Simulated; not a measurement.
System: Nb.

Computed with an electronic-structure code: a formula put on the sites of a structure type, uncorrected energy per atom over the elements' standard states (H N O F Cl as gases), plane-wave PAW DFT, cell and atoms relaxed at 0 K and 0 GPa, spin start parallel or as listed, metals to 4 meV/atom. Level: r2SCAN, no spin polarisation.

wave cutoff 500 eV.

The names give the starting types; a cell can relax into another structure.

What does the calculation give for the energy above the element's standard state of each starting structure type? The cases: alpha-mercury type; simple cubic; fcc; indium (bct).

The lowest is indium (bct), at 0.135 eV/atom; the next, alpha-mercury type, is 0.141 eV/atom higher.

```
starting structure type  energy above the element's standard state (eV/atom)  volume per atom (Å³)  final space group number
     alpha-mercury type                                                0.276                 18.47                       166
           simple cubic                                                1.020                 19.92                       221
                    fcc                                                0.332                 18.69                       225
           indium (bct)                                                0.135                 18.36                       139
```

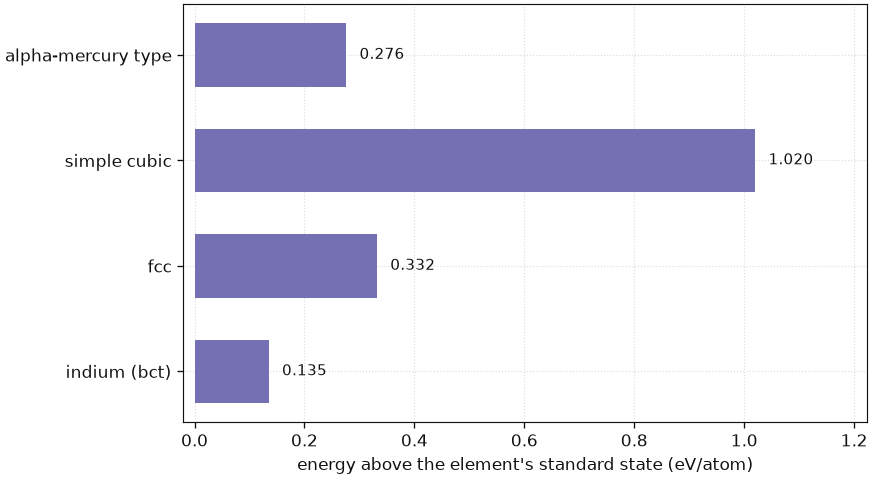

Time and hardware: 4 timed runs behind this (r2SCAN cell relaxation) took 39 s to 4.5 min of wall time each, on one thread (processor not recorded). The program was a development build.
